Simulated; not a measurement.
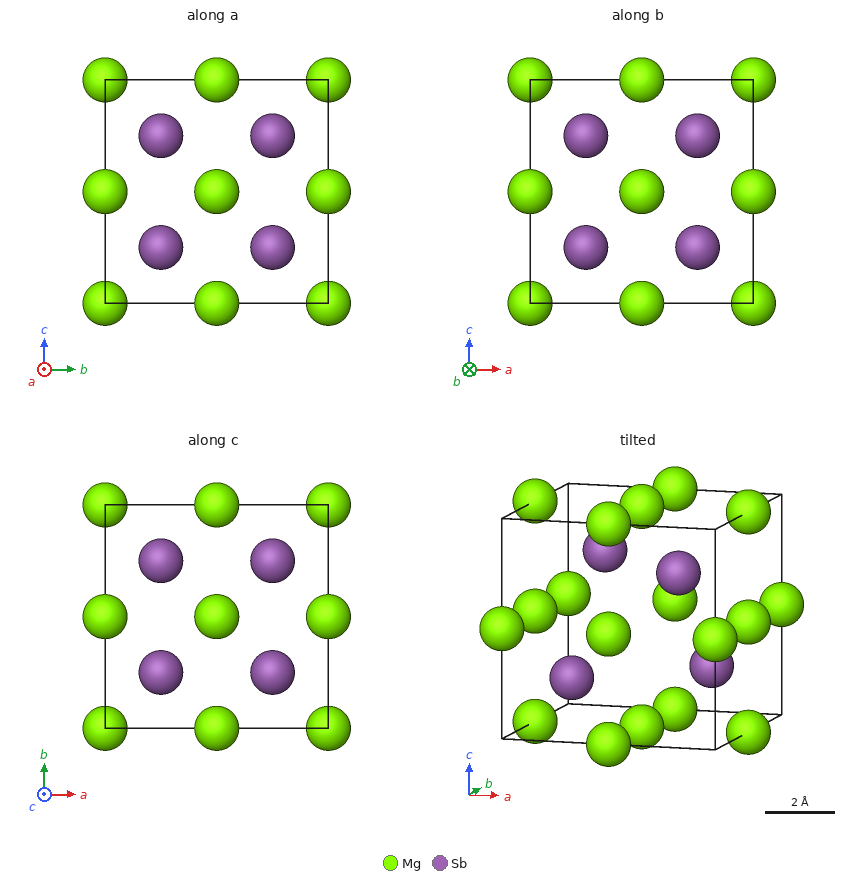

Drawn in the spheres-only manner and seen along the a axis, along the b axis, along the c axis and slightly off an axis. The box is the conventional unit cell; atoms on or close to its faces, edges and corners are drawn wherever they repeat.

Lattice parameters: a = 6.5130 Å, b = 6.5130 Å, c = 6.5130 Å, α = 90.000°, β = 90.000°, γ = 90.000°.

Reconstruct the structure as a CIF with its space group and independent sites.

```cif
data_structure
_symmetry_space_group_name_H-M 'P n -3 m :1'
_symmetry_Int_Tables_number 224
_cell_length_a 6.5130
_cell_length_b 6.5130
_cell_length_c 6.5130
_cell_angle_alpha 90.000
_cell_angle_beta 90.000
_cell_angle_gamma 90.000
_cell_volume 276.27
loop_
_atom_site_label
_atom_site_type_symbol
_atom_site_symmetry_multiplicity
_atom_site_Wyckoff_symbol
_atom_site_fract_x
_atom_site_fract_y
_atom_site_fract_z
_atom_site_occupancy
Mg1 Mg 6 d 0.0000 0.5000 0.5000 1
Sb1 Sb 4 b 0.2500 0.2500 0.2500 1
```

Note that this is a generated cell, made by putting these elements into a known structure type (the compound may or may not exist in this form), and that it hasn't been relaxed. It was run through an electronic-structure code as a DFT input.

Cost: the run behind this (10 atoms in its input) took 1.8 min on one thread (processor not recorded). The program was a development build.
